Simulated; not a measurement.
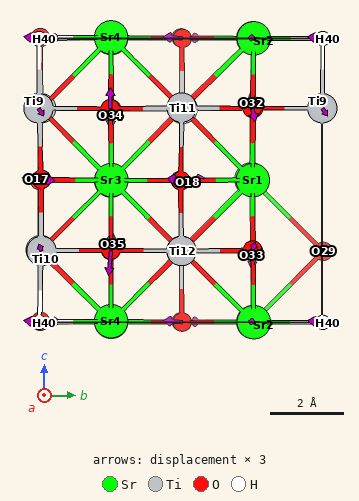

A relaxation of a defect cell of composition Sr₈Ti₈O₂₃H (cell charge −1). The starting structure is drawn; purple arrows show the displacements, 3 times their true length.

The picture is a ball-and-stick view of the cell of the calculation (origin shifted), seen along the a axis.

The calculation used an electronic-structure code, DFT, PBEsol, PAW, plane waves. (plane-wave cutoff 420 eV; k-point mesh 1 × 1 × 1; mesh shifted by (0.25, 0.25, 0.25); collinear spin; atoms relaxed in a fixed cell; force threshold 0.03 eV/Å; at most 80 steps)

**Atoms of which element are displaced furthest, and by how much?**

Oxygen: up to 0.27 Å, against 0.17 Å for hydrogen.

**What happened in the run?**

After 10 geometry steps the energy has fallen by 0.676 eV per cell of the calculation. The largest force component goes from 2.5 to 0.021 eV/Å. An O atom moves most: 0.27 Å along [−1 2 0]. By element the largest moves are O 0.27 Å, H 0.17 Å, Ti 0.09 Å, Sr 0.07 Å. The cell doesn't change. Among the contacts that change: O–Sr 2.810 → 2.556 Å, O–Sr 2.703 → 2.950 Å, O–Sr 2.774 → 2.536 Å, O–Sr 2.717 → 2.936 Å. Bond angles that change, for instance: Ti–O–Ti 178.5° → 165.3°, Ti–O–Ti 177.9° → 166.3°, Ti–O–Ti 177.7° → 166.6°. Cost: 21 s on 1 × NVIDIA GB200 with 8 threads of Arm Neoverse-V2, peak memory 1.7 GiB.

Limits of the set-up: the periodic images lie only 7.8 Å apart, so the values are limited by the cell's size; the cell is charged, on a uniform background, and energies carry no finite-size correction.
